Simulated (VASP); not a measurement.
Run report: MgF₂, single-point calculation (part 2 of 2)

Continued. System: MgF₂ (P1, 3 atoms in the cell). Method: DFT, PBE, plane waves, PAW (VASP 6.6.1); cutoff 520 eV, 8×8×8 k-mesh, Fermi–Dirac smearing of 0.02 eV. The structure was built on a prototype by a generator. It belongs to a series of runs on one base structure; here: strained and displaced.

## Parts of OUTCAR, continued
```
   0.37500000  0.50000000  0.37500000       0.004
   0.50000000  0.50000000  0.37500000       0.004
  -0.37500000  0.50000000  0.37500000       0.004
  -0.25000000  0.50000000  0.37500000       0.004
  -0.12500000  0.50000000  0.37500000       0.004
  -0.00000000 -0.37500000  0.37500000       0.004
   0.12500000 -0.37500000  0.37500000       0.004
   0.25000000 -0.37500000  0.37500000       0.004
   0.37500000 -0.37500000  0.37500000       0.004
   0.50000000 -0.37500000  0.37500000       0.004
  -0.37500000 -0.37500000  0.37500000       0.004
  -0.25000000 -0.37500000  0.37500000       0.004
  -0.12500000 -0.37500000  0.37500000       0.004
  -0.00000000 -0.25000000  0.37500000       0.004
   0.12500000 -0.25000000  0.37500000       0.004
   0.25000000 -0.25000000  0.37500000       0.004
   0.37500000 -0.25000000  0.37500000       0.004
   0.50000000 -0.25000000  0.37500000       0.004
  -0.37500000 -0.25000000  0.37500000       0.004
  -0.25000000 -0.25000000  0.37500000       0.004
  -0.12500000 -0.25000000  0.37500000       0.004
  -0.00000000 -0.12500000  0.37500000       0.004
   0.12500000 -0.12500000  0.37500000       0.004
   0.25000000 -0.12500000  0.37500000       0.004
   0.37500000 -0.12500000  0.37500000       0.004
   0.50000000 -0.12500000  0.37500000       0.004
  -0.37500000 -0.12500000  0.37500000       0.004
  -0.25000000 -0.12500000  0.37500000       0.004
  -0.12500000 -0.12500000  0.37500000       0.004
   0.00000000  0.00000000  0.50000000       0.002
   0.12500000 -0.00000000  0.50000000       0.004
   0.25000000  0.00000000  0.50000000       0.004
   0.37500000  0.00000000  0.50000000       0.004
   0.50000000  0.00000000  0.50000000       0.002
   0.00000000  0.12500000  0.50000000       0.004
   0.12500000  0.12500000  0.50000000       0.004
   0.25000000  0.12500000  0.50000000       0.004
   0.37500000  0.12500000  0.50000000       0.004
   0.50000000  0.12500000  0.50000000       0.004
  -0.37500000  0.12500000  0.50000000       0.004
  -0.25000000  0.12500000  0.50000000       0.004
  -0.12500000  0.12500000  0.50000000       0.004
   0.00000000  0.25000000  0.50000000       0.004
   0.12500000  0.25000000  0.50000000       0.004
   0.25000000  0.25000000  0.50000000       0.004
   0.37500000  0.25000000  0.50000000       0.004
   0.50000000  0.25000000  0.50000000       0.004
  -0.37500000  0.25000000  0.50000000       0.004
  -0.25000000  0.25000000  0.50000000       0.004
  -0.12500000  0.25000000  0.50000000       0.004
   0.00000000  0.37500000  0.50000000       0.004
   0.12500000  0.37500000  0.50000000       0.004
   0.25000000  0.37500000  0.50000000       0.004
   0.37500000  0.37500000  0.50000000       0.004
   0.50000000  0.37500000  0.50000000       0.004
  -0.37500000  0.37500000  0.50000000       0.004
  -0.25000000  0.37500000  0.50000000       0.004
  -0.12500000  0.37500000  0.50000000       0.004
   0.00000000  0.50000000  0.50000000       0.002
   0.12500000  0.50000000  0.50000000       0.004
   0.25000000  0.50000000  0.50000000       0.004
   0.37500000  0.50000000  0.50000000       0.004
   0.50000000  0.50000000  0.50000000       0.002

 E-fermi :   0.5113

 k-point     1 :       0.0000    0.0000    0.0000
  band No.  band energies     occupation
      1     -21.3629      2.00000
      2     -19.5375      2.00000
      3      -2.7216      2.00000
      4      -2.7094      2.00000
      5      -2.6145      2.00000
      6      -0.8457      2.00000
      7      -0.6551      2.00000
      8      -0.6199      2.00000
      9       6.1362      0.00000
     10      14.3951      0.00000
     11      14.7402      0.00000
     12      15.2462      0.00000
     13      18.4241      0.00000
     14      18.5751      0.00000
     15      21.0606      0.00000

 k-point     2 :       0.1250    0.0000   -0.0000
  band No.  band energies     occupation
      1     -21.2881      2.00000
      2     -19.6001      2.00000
      3      -2.6878      2.00000
      4      -2.6651      2.00000
      5      -2.6163      2.00000
      6      -1.0158      2.00000
      7      -0.8485      2.00000
      8      -0.7485      2.00000
      9       6.6768      0.00000
     10      14.1865      0.00000
     11      14.7329      0.00000
     12      15.3919      0.00000
     13      18.4343      0.00000
     14      18.5988      0.00000
     15      21.9494      0.00000

 k-point     3 :       0.2500    0.0000   -0.0000
  band No.  band energies     occupation
      1     -21.0797      2.00000
      2     -19.7794      2.00000
      3      -2.6733      2.00000
      4      -2.5458      2.00000
      5      -2.5195      2.00000
      6      -1.5593      2.00000
      7      -1.1612      2.00000
      8      -1.0243      2.00000
      9       7.9914      0.00000
     10      13.2381      0.00000
     11      15.3827      0.00000
     12      16.0639      0.00000
     13      18.3937      0.00000
     14      18.6431      0.00000
     15      22.4084      0.00000

 k-point     4 :       0.3750    0.0000    0.0000
  band No.  band energies     occupation
      1     -20.7840      2.00000
      2     -20.0445      2.00000
      3      -2.6915      2.00000
      4      -2.3618      2.00000
      5      -2.3141      2.00000
      6      -2.0495      2.00000
      7      -1.5166      2.00000
      8      -1.3609      2.00000
      9       9.5772      0.00000
     10      12.2598      0.00000
     11      16.2250      0.00000
     12      17.0231      0.00000
     13      18.2620      0.00000
     14      18.5143      0.00000
     15      21.8595      0.00000

 k-point     5 :       0.5000    0.0000   -0.0000
  band No.  band energies     occupation
      1     -20.5469      2.00000
      2     -20.2685      2.00000
      3      -2.6845      2.00000
      4      -2.3240      2.00000
      5      -2.2193      2.00000
      6      -2.0679      2.00000
      7      -1.7660      2.00000
      8      -1.5510      2.00000
      9      10.8885      0.00000
     10      11.2581      0.00000
     11      16.6809      0.00000
     12      17.7730      0.00000
     13      18.0982      0.00000
     14      18.1785      0.00000
     15      21.6518      0.00000

 [... the levels of 254 k-points are left out ...]

 k-point   260 :       0.5000    0.5000    0.5000
  band No.  band energies     occupation
      1     -20.5358      2.00000
      2     -20.2607      2.00000
      3      -2.8715      2.00000
      4      -2.4020      2.00000
      5      -2.1594      2.00000
      6      -1.9865      2.00000
      7      -1.6575      2.00000
      8      -1.6054      2.00000
      9      11.1073      0.00000
     10      11.2371      0.00000
     11      17.1865      0.00000
     12      17.3238      0.00000
     13      17.6072      0.00000
     14      18.3402      0.00000
     15      21.6879      0.00000

  Total        0.8677620      0.4868674      0.6857318     -0.1696348      0.3611443     -0.0347921
  in kB       44.9834135     25.2384376     35.5472568     -8.7936004     18.7211509     -1.8035657
  external PRESSURE =      35.2563693 kB  Pullay stress =       0.0000000 kB

 POSITION                                       TOTAL-FORCE (eV/Angst)
 -----------------------------------------------------------------------------------
      2.46778      4.85310      2.31169        -0.064526      0.699210      0.503198
      1.14275      1.27030      1.17895         0.321512      0.031304      0.089171
      3.61553      3.82264      3.71015        -0.256987     -0.730514     -0.592369
 -----------------------------------------------------------------------------------
    total drift:                                0.000138     -0.000319      0.000070

  FREE ENERGIE OF THE ION-ELECTRON SYSTEM (eV)
  ---------------------------------------------------
  free  energy   TOTEN  =       -15.1575166343 eV

  energy  without entropy=      -15.1575166343  energy(sigma->0) =      -15.15751663
```

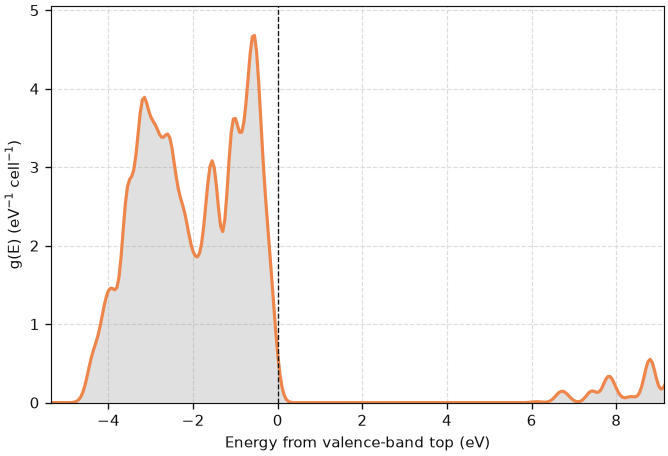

Density of states (the curve is built from the levels of the k mesh with Gaussians 0.3 eV wide, which also blur the band edges), with energies from the valence-band top. There is a gap of 6.12 eV on the k-point mesh. Small ripples come from the finite k-point mesh.

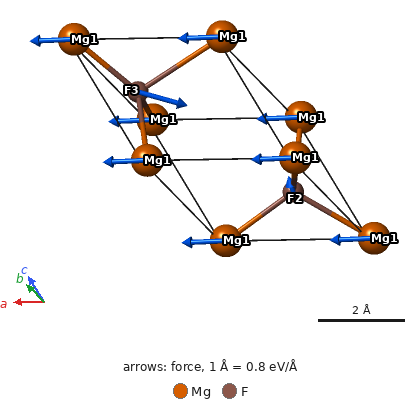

Forces on the atoms as blue arrows (ball-and-stick view of the cell of the calculation, seen at an oblique angle; atoms are numbered from 1 in the order of the input). The largest act on F3 (0.97 eV/Å); Mg1 (0.86 eV/Å); F2 (0.34 eV/Å). The geometry is not a stationary point of this energy.

This output came from the following input.

## INCAR
```
ENCUT = 520.000000
SIGMA = 0.020000
EDIFF = 1.00e-07
GGA = PE
PREC = Accurate
IBRION = -1
ISIF = 2
ISMEAR = -1
NBANDS = 15
NELM = 120
NSW = 0
LASPH = .TRUE.
LCHARG = .FALSE.
LWAVE = .FALSE.
LREAL = .FALSE.
```

## KPOINTS
```
KPOINTS created by Atomic Simulation Environment
0
Gamma
8 8 8
0 0 0
```

## POSCAR
```
Mg F
 1.0000000000000000
    -0.0185000000000000    2.4653000000000000    2.4590999999999998
     2.4630000000000001   -0.0358000000000000    2.4763000000000002
     2.4786000000000001    2.4982000000000002   -0.0514000000000000
 Mg  F
   1   2
Cartesian
  2.4677756100000003  4.8531046700000005  2.3116933899999998
  1.1427514700000001  1.2703018500000001  1.1789523700000000
  3.6155347400000002  3.8226354200000001  3.7101493400000001
```

Command:
```bash
mpirun -np 1 vasp_std
```

## Summary

| quantity | value |
| --- | --- |
| outcome | converged |
| space group (tolerance 0.01 Å) | P1 (1) |
| electrons treated | 16 |
| free energy | −15.1575 eV |
| Fermi energy | 0.511 eV |
| band gap | 6.12 eV |
| pressure | 3.53 GPa |
| largest force (length of the vector) | 0.975 eV/Å |
| hardware | 1 CPU thread, shared host |
| wall time | 1.9 min |
| peak memory | 0.25 GiB |

Hardware: one MPI rank of Intel Xeon Platinum 8488C. The machine was shared with other jobs.
